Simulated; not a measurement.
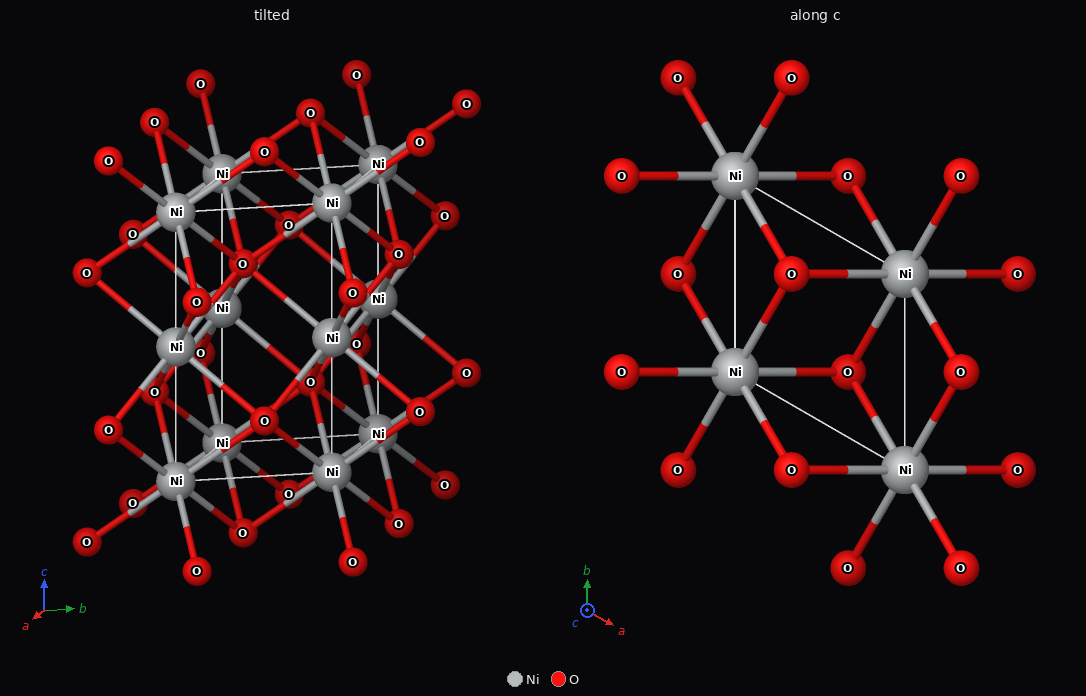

Ball-and-stick representation of a periodic structure, projected slightly off an axis and along the c axis. The edges of the conventional unit cell are marked. Some neighbours outside the box are added.

NiO, space group P6_3/mmc (No. 194), a = 2.91 Å, b = 2.91 Å, c = 5.06 Å, α = 90.00°, β = 90.00°, γ = 120.00°.

Run with DFT r2SCAN, scalar-relativistic, plane waves, PAW and these settings: plane waves up to 500 eV, a 12×12×8 sampling of the Brillouin zone, Gaussian smearing of 0.05 eV, collinear spins. The state is antiferromagnetic, in a cell of 4 atoms.

> What is the band gap, if any?

A semiconductor at this level, with a gap of 2.22 eV on the k-mesh (the true edges may lie between mesh points, so the gap can be somewhat smaller).

> Under what pressure is the structure?

The computed pressure is -4.3 GPa (stretched: it would shrink). The stress isn't hydrostatic: its largest component is 5.2 GPa in size.

The structure was taken from a structure type filled with these elements by a generator (whether the compound takes this form wasn't checked). Earlier steps of the study, as a rule a relaxation of our own, may have changed the cell and positions, so they can lie some per cent off the listed ones. The program was used for an electronic-structure calculation on it.

At this level of theory the run's own cell isn't at rest (stretched, at -4 GPa), so its distances can differ from those at equilibrium, the more so the softer the solid, and its magnetic state may change on relaxation.

Run time: the r2SCAN single point behind this (4 atoms in its input) took 46 s of wall time on 2 threads of Arm Neoverse V1, with a peak memory of 0.66 GiB. The command was `dft run input.yaml --threads 2 --pin off --max-ram 2662MiB --backend cpu --events-out ev --progress --plain --runs-dir out`. The host was shared, and the program was a development build.
